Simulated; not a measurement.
Run report: ZnCd5Te6, single-point calculation

- system: ZnCd5Te6 (P-4m2, 12 atoms in the cell)
- method: DFT, PBE, plane waves, PAW, no spin polarisation

The structure was made by a generator, so it may or may not be a known phase.

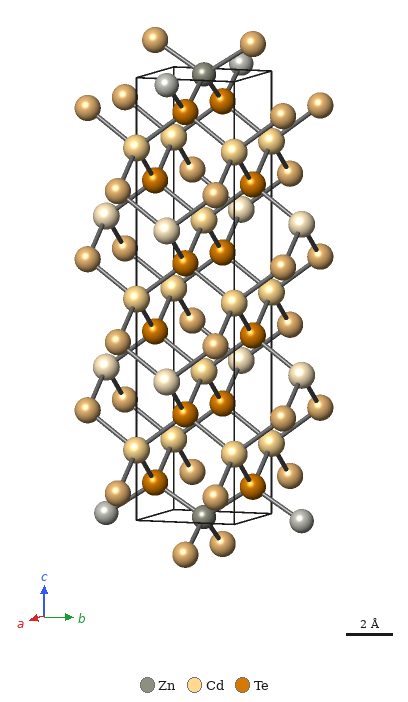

*The structure (ball-and-stick view of the cell of the calculation, seen slightly off an axis; neighbours outside the cell are drawn fainter). An atom can appear more than once, as a periodic image.*

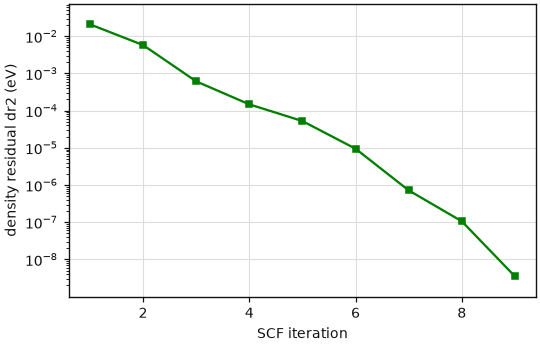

*Convergence of the self-consistent field: density residual dr2 against the SCF iteration.*

The residual falls at every step.

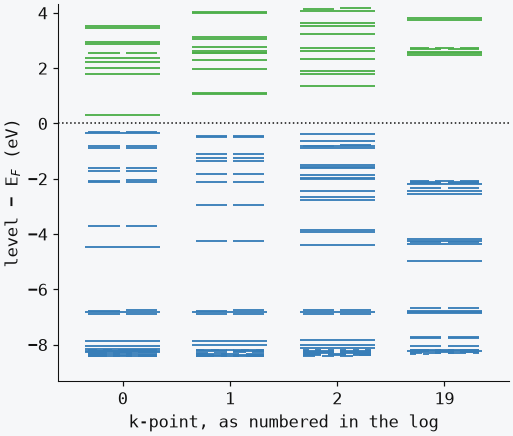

*Kohn–Sham levels near the Fermi level (dotted) at the few k-points that the log prints; levels within 0.02 eV of each other stand side by side.*

Among these points the highest filled and lowest empty levels are 0.62 eV apart, which is the gap on the mesh.

These pictures come from the run below.

## Input
```yaml
crystal:
  lattice:
    - [4.6222154778, 0.0, 0.0]
    - [0.0, 4.6222154778, 0.0]
    - [0.0, 0.0, 19.6900495303]
  atoms:
    - { symbol: Zn, position: [0.5, 0.5, 0.0] }
    - { symbol: Cd, position: [0.0, 0.0, 0.841254072] }
    - { symbol: Cd, position: [0.0, 0.0, 0.158745928] }
    - { symbol: Cd, position: [0.5, 0.5, 0.3293759507] }
    - { symbol: Cd, position: [0.0, 0.0, 0.5] }
    - { symbol: Cd, position: [0.5, 0.5, 0.6706240493] }
    - { symbol: Te, position: [0.5, 0.0, 0.0730486168] }
    - { symbol: Te, position: [0.0, 0.5, 0.2440496109] }
    - { symbol: Te, position: [0.5, 0.0, 0.4146904019] }
    - { symbol: Te, position: [0.0, 0.5, 0.5853095981] }
    - { symbol: Te, position: [0.5, 0.0, 0.7559503891] }
    - { symbol: Te, position: [0.0, 0.5, 0.9269513832] }
basis:
  ecutwfc: 420
kpoints:
  mp_grid: { grid: [6, 6, 2] }
hamiltonian:
  xc: pbe
scf:
  occupations: { method: gaussian, width: 0.02 }
  n_extra_bands: 16
output:
  forces: true
  eigenvalues: true
  stress: true
```

Command:
```bash
dft run input.yaml --threads 1 --pin off --max-ram 2560MiB --backend cpu --events-out ev --progress --plain --runs-dir out
```

## What the program printed
```
scf.n_extra_bands = 16 over 104 filled bands (N_el = 208.0): the run solves 120 bands
Engine: dft, x86_64-unknown-linux-gnu
Pseudopotentials: kind: paw
Pseudopotential: Zn, paw, valence charge 12, recommended cutoff 420 eV (normal), Zn.paw
Pseudopotential: Cd, paw, valence charge 20, recommended cutoff 420 eV (normal), Cd.paw
Pseudopotential: Te, paw, valence charge 16, recommended cutoff 420 eV (normal), Te.paw
Functional definition: PBE
  parameter kappa = 0.804
  parameter beta = 0.06672455060314922
  exchange = pbe_x(kappa = kappa, mu = beta*pi^2/3)
  correlation = pbe_c(beta = beta)
Crystal: 12 atoms, lattice volume = 420.675 Å³
Basis set: ecut = 420 eV, 8225 PW (Γ), exchange–correlation on 64×64×270 points (8 copies of the dense FFT grid, shifted against one another)
Bands: 120, of which v1, the nominal top of the filled ones, is band 104 counted from 1 (103 counted from 0)
Symmetry: 8 space group operations
Space group: P-4m2 (ITA 115), of the structure as read, at distance tolerance 7.5e-5 Å
k-points: 20 of 72
Non-local potential: Zn, projectors of the file, l = 0: 2, l = 1: 2, l = 2: 3, l = 3: 1
Non-local potential: Cd, projectors of the file, l = 0: 3, l = 1: 2, l = 2: 2, l = 3: 1
Non-local potential: Te, projectors of the file, l = 0: 2, l = 1: 2, l = 2: 2, l = 3: 2
PAW form: soft (Blöchl's): semilocal exchange-correlation on the pseudo side does not see the compensation charge
PAW one-centre angular grid: Zn, 590 points (default); XC on 64 Gauss nodes
PAW one-centre angular grid: Cd, 590 points (default); XC on 64 Gauss nodes
PAW one-centre angular grid: Te, 590 points (default); XC on 64 Gauss nodes
Initial density: superposition of atomic densities (neutral atoms: chi_scale 0, normalization atom), corrected by the library's trained network
Initial wavefunctions: pseudopotential atomic-orbital guess
Functional: x = pbe(κ = 0.804, μ = 0.2195149727645171), c = pbe(β = 0.06672455060314922)
SCF iter   1: F=—  HF=-86476.533971 eV  |F-HF|=—  |Δ(HF+E_count)|=         —  Δρ=1.36e-3  dr2=2.10e-2  ethr=1.77e-3  ⟨swp⟩=6.5  Hψ=8663  notcnv=0  defer=20
preconditioner: auto → Resta (q_TF=auto, 2.426 Å⁻¹)  ε∞=4.4  [insulator: Δε(μ)=0.595 eV  Ē_g=10.237 eV  σ=0.020 eV  W_gap=1.00  n_scr=102 (ndim 8)  ℏωp=18.8 eV  f_vac=0.193  D(μ)=0.00/eV (n_scr^D=0)  ε∞_Penn≈4.4]
SCF iter   2: F=—  HF=-86476.532576 eV  |F-HF|=—  |Δ(HF+E_count)|=   1.40e-3  Δρ=7.86e-4  dr2=5.82e-3  ethr=1.01e-5  ⟨swp⟩=2.0  Hψ=3985  notcnv=0  defer=191
SCF iter   3: F=—  HF=-86476.532287 eV  |F-HF|=—  |Δ(HF+E_count)|=   2.89e-4  Δρ=4.44e-4  dr2=6.14e-4  ethr=2.80e-6  ⟨swp⟩=2.0  Hψ=3415  notcnv=0  defer=191
SCF iter   4: F=—  HF=-86476.532237 eV  |F-HF|=—  |Δ(HF+E_count)|=   5.02e-5  Δρ=1.65e-4  dr2=1.48e-4  ethr=2.95e-7  ⟨swp⟩=2.0  Hψ=3179  notcnv=0  defer=191
SCF iter   5: F=—  HF=-86476.532278 eV  |F-HF|=—  |Δ(HF+E_count)|=   4.09e-5  Δρ=8.82e-5  dr2=5.26e-5  ethr=7.11e-8  ⟨swp⟩=2.0  Hψ=2746  notcnv=0  defer=191
SCF iter   6: F=—  HF=-86476.532347 eV  |F-HF|=—  |Δ(HF+E_count)|=   6.94e-5  Δρ=3.70e-5  dr2=9.47e-6  ethr=2.53e-8  ⟨swp⟩=2.0  Hψ=3286  notcnv=0  defer=191
SCF iter   7: F=—  HF=-86476.532365 eV  |F-HF|=—  |Δ(HF+E_count)|=   1.80e-5  Δρ=1.16e-5  dr2=7.19e-7  ethr=4.55e-9  ⟨swp⟩=2.0  Hψ=3288  notcnv=0  defer=191
SCF iter   8: F=—  HF=-86476.532367 eV  |F-HF|=—  |Δ(HF+E_count)|=   1.80e-6  Δρ=3.19e-6  dr2=1.06e-7  ethr=3.46e-10  ⟨swp⟩=2.0  Hψ=3288  notcnv=0  defer=191
SCF iter   9: F=-86476.532367 eV  HF=-86476.532367 eV  |F-HF|=9.78e-9  |Δ(HF+E_count)|=   1.01e-7  Δρ=7.90e-7  dr2=3.50e-9  ethr=4.81e-11  ⟨swp⟩=10.2  Hψ=10198  notcnv=0
SCF 1 converged in 9 iterations: F = -86476.532367 eV  dr2 = 3.50e-9
  greatest PAW one-centre occupation: 1.000 electrons in one spin orbital (limit 2), on the Cd atom at site 2 (counted from 0), in its partial waves of l = 0
SCF converged after 9 iterations
Free energy (F): -86476.532367 eV
Harris-Foulkes:  -86476.532367 eV  (|F-HF|=9.78e-9)
Internal energy: -86476.532367 eV  (E = F + TS)
E sigma→0 (E₀):  -86476.532367 eV
Fermi energy:    6.931395 eV
--- Per-component energies (eV) ---
  E_band       = -4353.229757
  E_kinetic    = 3733.579274
  E_local      = -31211.336914  (includes V_loc(G=0)·N_el)
  E_nonlocal   = -1079.576604
  E_hartree    = 15683.504645
  E_xc         = -1762.985839
  E_vxc        = -1779.980507  (∫ρ·V_xc dr)
  E_paw        = -50221.301623  (= ΣΔE_a)
  E_vpaw       = -5382.923006  (= ΣTr[D̂ρ^β])
  E_aug_tail   = -0.001341  (compensation charges beyond the density's cutoff)
  E_ewald      = -21618.413964
  E_smearing   = -0.000000  (= −TS)
  E_closure    = -0.000000  (closes the sum)
  Σ components = -86476.532367   (vs F -86476.532367, Δ=0.00e0)
--- Forces (eV/Å), atoms counted from 1 ---
  atom   1  Zn    -0.00000000     0.00000000     0.00000000
  atom   2  Cd    -0.00000000     0.00000000    -0.00123668
  atom   3  Cd    -0.00000000     0.00000000     0.00123668
  atom   4  Cd    -0.00000000     0.00000000    -0.00089188
  atom   5  Cd     0.00000000     0.00000000     0.00000000
  atom   6  Cd     0.00000000     0.00000000     0.00089188
  atom   7  Te    -0.00000000     0.00000000    -0.00044356
  atom   8  Te     0.00000000     0.00000000    -0.00043411
  atom   9  Te     0.00000000     0.00000000    -0.00086003
  atom  10  Te    -0.00000000     0.00000000     0.00086003
  atom  11  Te    -0.00000000     0.00000000     0.00043411
  atom  12  Te     0.00000000     0.00000000     0.00044356
  max |Σ_I F_I| component: 6.14e-25 eV/Å
--- Stress (GPa, compression-positive) ---
        0.001087       0.000000       0.000000
        0.000000       0.001087       0.000000
        0.000000       0.000000       0.000694
  P = ⅓ Tr σ = 0.0010 GPa (0.010 kbar)
--- Band table (eV; the first three rows and the last of 20) ---
  k-point 0: bands = ["-95.3889", "-95.3889", "-95.3889", "-95.3878", "-95.3878", "-56.4528", "-56.4528", "-56.4528", "-56.4528", "-56.4528", "-56.4528", "-56.4527", "-56.4527", "-56.4495", "-56.4495", "-56.4479", "-56.4479", "-56.4479", "-56.4470", "-56.4470", "-29.3683", "-29.3680", "-29.3640", "-29.3640", "-29.3593", "-29.3587", "-29.3554", "-29.3554", "-29.3506", "-29.3504", "-29.2998", "-29.2998", "-29.2996", "-29.2996", "-29.2994", "-29.2994", "-29.2992", "-29.2992", "-29.2954", "-29.2954", "-29.2952", "-29.2952", "-29.2946", "-29.2944", "-29.2938", "-29.2938", "-29.2882", "-29.2880", "-29.2874", "-29.2874", "-4.3971", "-4.2101", "-4.1475", "-3.9529", "-3.8963", "-3.7633", "-1.4897", "-1.4897", "-1.4810", "-1.4661", "-1.4661", "-1.4316", "-1.4316", "-1.4287", "-1.3976", "-1.3976", "-1.3709", "-1.3709", "-1.3521", "-1.3492", "-1.3177", "-1.2961", "-1.2818", "-1.2743", "-1.2695", "-1.2634", "-1.2578", "-1.2543", "-1.2458", "-1.1291", "-0.9397", "0.0279", "0.0279", "0.1126", "0.1545", "0.1732", "2.4697", "3.2218", "3.2332", "4.8038", "4.8038", "4.8643", "4.8699", "5.1933", "5.1933", "5.3269", "5.3269", "6.0296", "6.0296", "6.1192", "6.1192", "6.5753", "6.6230", "6.6230", "7.2394", "8.7167", "8.9366", "9.1390", "9.3121", "9.4609", "9.4797", "9.8107", "9.8692", "10.3799", "10.4401", "11.2443", "11.2443", "11.2465", "12.0944", "12.0944"]
  k-point 1: bands = ["-95.3889", "-95.3889", "-95.3889", "-95.3878", "-95.3878", "-56.4528", "-56.4528", "-56.4528", "-56.4528", "-56.4528", "-56.4528", "-56.4527", "-56.4527", "-56.4495", "-56.4495", "-56.4479", "-56.4479", "-56.4479", "-56.4470", "-56.4470", "-29.3683", "-29.3680", "-29.3640", "-29.3640", "-29.3593", "-29.3587", "-29.3554", "-29.3554", "-29.3506", "-29.3504", "-29.2998", "-29.2998", "-29.2996", "-29.2996", "-29.2994", "-29.2994", "-29.2992", "-29.2992", "-29.2954", "-29.2954", "-29.2952", "-29.2952", "-29.2946", "-29.2944", "-29.2938", "-29.2938", "-29.2882", "-29.2880", "-29.2874", "-29.2874", "-4.3940", "-4.2395", "-4.0833", "-4.0212", "-3.8586", "-3.7706", "-1.4899", "-1.4899", "-1.4867", "-1.4654", "-1.4654", "-1.4325", "-1.4325", "-1.4105", "-1.3969", "-1.3969", "-1.3712", "-1.3712", "-1.3526", "-1.3519", "-1.3171", "-1.3038", "-1.2817", "-1.2743", "-1.2699", "-1.2695", "-1.2634", "-1.2579", "-1.2542", "-1.0919", "-0.9552", "0.0279", "0.0279", "0.1129", "0.1533", "0.1732", "2.6711", "2.6865", "3.9822", "3.9887", "4.8200", "4.8200", "5.0837", "5.0837", "5.5759", "5.5759", "5.6937", "5.6937", "5.8121", "5.8261", "6.4335", "6.4335", "6.4876", "6.4876", "7.9915", "8.0173", "8.8963", "9.2296", "9.4731", "9.4940", "9.5617", "9.6940", "9.9937", "10.0564", "10.9242", "10.9658", "11.4650", "11.4650", "11.5229", "11.5229"]
  k-point 2: bands = ["-95.3889", "-95.3889", "-95.3889", "-95.3878", "-95.3878", "-56.4528", "-56.4528", "-56.4528", "-56.4528", "-56.4528", "-56.4528", "-56.4528", "-56.4527", "-56.4495", "-56.4495", "-56.4479", "-56.4479", "-56.4479", "-56.4470", "-56.4470", "-29.3682", "-29.3679", "-29.3641", "-29.3640", "-29.3593", "-29.3588", "-29.3555", "-29.3554", "-29.3506", "-29.3504", "-29.2998", "-29.2998", "-29.2997", "-29.2996", "-29.2994", "-29.2994", "-29.2993", "-29.2992", "-29.2954", "-29.2954", "-29.2952", "-29.2951", "-29.2945", "-29.2943", "-29.2938", "-29.2937", "-29.2882", "-29.2881", "-29.2874", "-29.2874", "-4.3212", "-4.1569", "-4.1019", "-3.9354", "-3.8854", "-3.7676", "-1.4819", "-1.4804", "-1.4650", "-1.4620", "-1.4380", "-1.4325", "-1.4307", "-1.4031", "-1.4013", "-1.3969", "-1.3793", "-1.3610", "-1.3262", "-1.3191", "-1.3048", "-1.2888", "-1.2785", "-1.2777", "-1.2728", "-1.2673", "-1.2630", "-1.2607", "-1.2021", "-1.0726", "-0.9021", "0.0295", "0.0346", "0.1181", "0.1679", "0.1793", "2.5185", "3.0085", "3.0637", "4.1474", "4.2544", "4.4924", "4.9333", "4.9666", "5.0629", "5.3037", "5.3462", "5.4302", "6.0454", "6.1057", "6.1316", "6.1484", "6.2772", "6.5516", "8.2894", "8.7308", "8.8266", "9.2716", "9.5679", "9.6417", "10.1621", "10.4616", "10.5502", "11.0033", "11.0850", "11.1021", "11.3846", "11.6987", "11.9656", "11.9891"]
  k-point 19: bands = ["-95.3889", "-95.3889", "-95.3889", "-95.3878", "-95.3878", "-56.4529", "-56.4529", "-56.4528", "-56.4528", "-56.4528", "-56.4528", "-56.4528", "-56.4528", "-56.4496", "-56.4496", "-56.4479", "-56.4479", "-56.4479", "-56.4470", "-56.4470", "-29.3674", "-29.3674", "-29.3648", "-29.3636", "-29.3592", "-29.3592", "-29.3561", "-29.3551", "-29.3502", "-29.3502", "-29.3002", "-29.3001", "-29.2999", "-29.2997", "-29.2995", "-29.2994", "-29.2994", "-29.2993", "-29.2951", "-29.2951", "-29.2949", "-29.2949", "-29.2938", "-29.2938", "-29.2931", "-29.2931", "-29.2883", "-29.2883", "-29.2876", "-29.2876", "-3.8143", "-3.8143", "-3.8137", "-3.8137", "-3.7669", "-3.7669", "-1.3951", "-1.3951", "-1.3803", "-1.3800", "-1.3786", "-1.3786", "-1.3716", "-1.3690", "-1.3547", "-1.3530", "-1.3376", "-1.3312", "-1.3187", "-1.3088", "-1.2757", "-1.2681", "-1.2674", "-1.2556", "-1.2544", "-1.1162", "-1.1162", "-0.8175", "-0.8175", "-0.7862", "-0.7862", "0.0704", "0.1070", "0.1503", "0.2409", "0.2409", "1.9673", "2.5793", "2.6270", "2.6341", "2.6837", "2.7339", "4.3945", "4.4761", "4.5873", "4.5873", "4.7370", "4.7665", "4.7702", "4.8036", "4.8036", "4.8387", "4.8387", "4.8519", "9.3947", "9.4920", "9.5239", "9.6151", "9.6151", "9.6442", "9.6442", "9.6476", "10.6676", "10.7388", "11.3433", "11.3433", "12.0981", "12.0981", "12.9046", "12.9126"]
```

## Summary

- outcome: converged
- space group (tolerance 0.01 Å): P-4m2 (115)
- electrons treated: 208
- free energy: −86476.5324 eV
- Fermi energy: 6.931 eV
- gap on the k-point mesh: 0.62 eV
- pressure: 0.00 GPa
- largest force (length of the vector): 0.001 eV/Å
- hardware: 1 thread of Intel Xeon (Granite Rapids), 128 GiB of memory available, shared host
- wall time: 44 s
- peak memory: 1.1 GiB

## Remarks

Settings noted for this run: scf.n_extra_bands set to 16.
